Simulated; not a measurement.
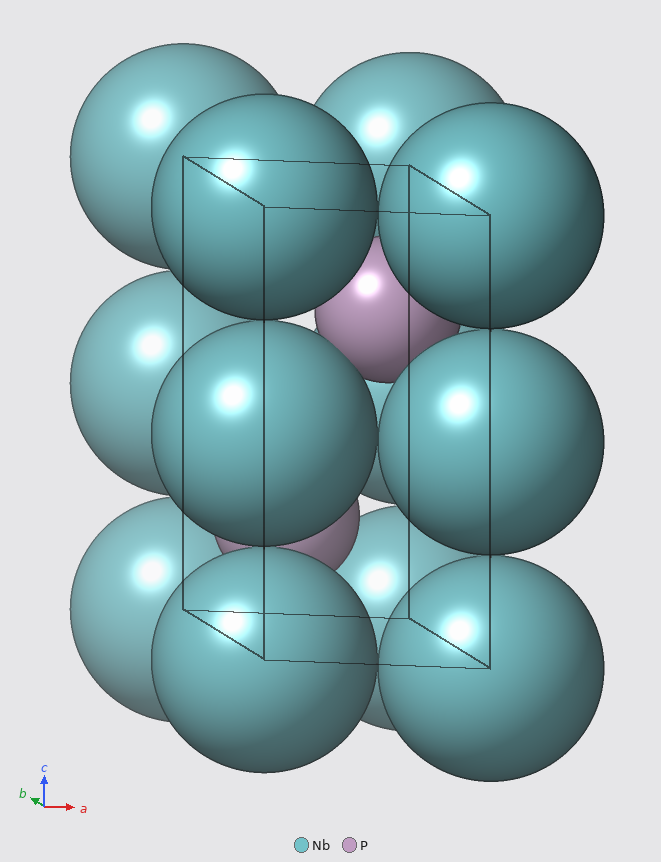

Figure: space-filling view slightly off an axis. Thin lines show the conventional unit cell, with boundary atoms drawn in all their periodic places.

NbP, nickel arsenide (NiAs) type, space group P6_3/mmc (No. 194), a = 3.314 Å, b = 3.314 Å, c = 6.723 Å, α = 90.00°, β = 90.00°, γ = 120.00°. The initial geometry was a structure type filled with these elements by a generator (whether the compound takes this form wasn't checked). Earlier steps of the study, as a rule a relaxation of our own, may have changed the cell and positions, so they can lie some per cent off the listed ones. It went into a calculation with the program.

This one geometry was computed with an electronic-structure code (DFT, plane waves, PAW) at three levels of theory: r2SCAN, PBE and PBEsol.

Q: Which level gives the highest pressure at this volume, and what does that say about its equilibrium volume?

A: Highest: PBE (0.0 GPa), which points to the largest equilibrium volume. Lowest, with the smallest volume: PBEsol (-5.4 GPa). Levels within 0.5 GPa of each other can't be told apart.

Q: How does the band gap change with the level of theory?

A: All levels give a metal.

Q: Collect the results in a table.

A:
| level | cutoff (eV) | k-mesh of the run's cell | gap (eV) | pressure (GPa) |
| --- | --- | --- | --- | --- |
| r2SCAN | 500 | 18×18×8 | metal | -0.6 |
| PBE | 420 | 18×18×8 | metal | 0.0 |
| PBEsol | 420 | 18×18×8 | metal | -5.4 |

Gaps are taken on the k-mesh, the band path or extra points of each run.

Wall time of the runs with 4 atoms in the input: PBEsol single point, 62 s; PBE single point, 62 s; r2SCAN single point, 1.9 min. They ran on one thread of Arm Neoverse V1. Launch command: `dft run input.yaml --threads 1 --pin off --max-ram 3072MiB --backend cpu --events-out ev --progress --plain --runs-dir out`. This isn't a like-for-like benchmark. The hosts were shared, and the program was a development build.
